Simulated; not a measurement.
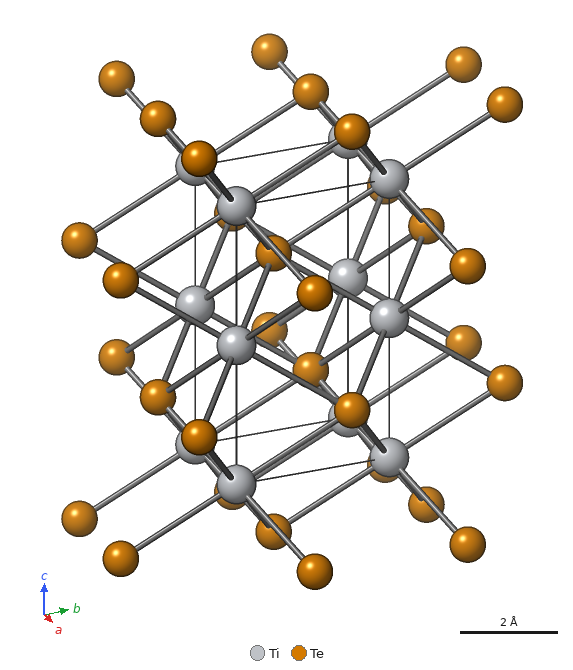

Ball-and-stick representation of a periodic structure, projected slightly off an axis. The wireframe shows the conventional unit cell. The first bonded neighbours in the surrounding cells are also shown.

TiTe, nickel arsenide (NiAs) type, space group P6_3/mmc (No. 194), a = 4.255 Å, b = 4.255 Å, c = 5.912 Å, α = 90.00°, β = 90.00°, γ = 120.00°. The model was built from a structure type filled with these elements by a generator (whether the compound takes this form wasn't checked). Earlier steps of the study, as a rule a relaxation of our own, may have changed the cell and positions, so they can lie some per cent off the listed ones. It was the input of a calculation with the program.

This one geometry was computed with an electronic-structure code (DFT, plane waves, PAW) at three levels of theory: PBEsol, LDA and PBE.

Which level gives the highest pressure at this volume, and what does that say about its equilibrium volume?

Answer. Highest: PBE (0.0 GPa), which points to the largest equilibrium volume. Lowest, with the smallest volume: LDA (-6.6 GPa). Levels within 0.5 GPa of each other can't be told apart.

How does the band gap change with the level of theory?

Answer. All levels give a metal.

Collect the results in a table.

Answer.
| level | cutoff (eV) | k-mesh of the run's cell | gap (eV) | pressure (GPa) | absolute moment (μB/atom) |
| --- | --- | --- | --- | --- | --- |
| PBEsol | 420 | 10×10×6 | metal | -3.7 | 0.61 |
| LDA | 420 | 10×10×6 | metal | -6.6 | 0.48 |
| PBE | 420 | 10×10×6 | metal | 0.0 | 0.62 |

Gaps are taken on the k-mesh, the band path or extra points of each run.

Run times: 3 timed runs behind this (inputs of 4 atoms) took 14 to 61 s of wall time each, on 2 threads of Arm Neoverse V2. For example: LDA single point, 14 s; PBEsol single point, 14 s. Launch command: `dft run input.yaml --threads 2 --pin off --max-ram 2662MiB --backend cpu --events-out ev --progress --plain --runs-dir out`. The times give a sense of scale, and aren't a controlled comparison. The hosts were shared, so the times are rough. The program was a development build.
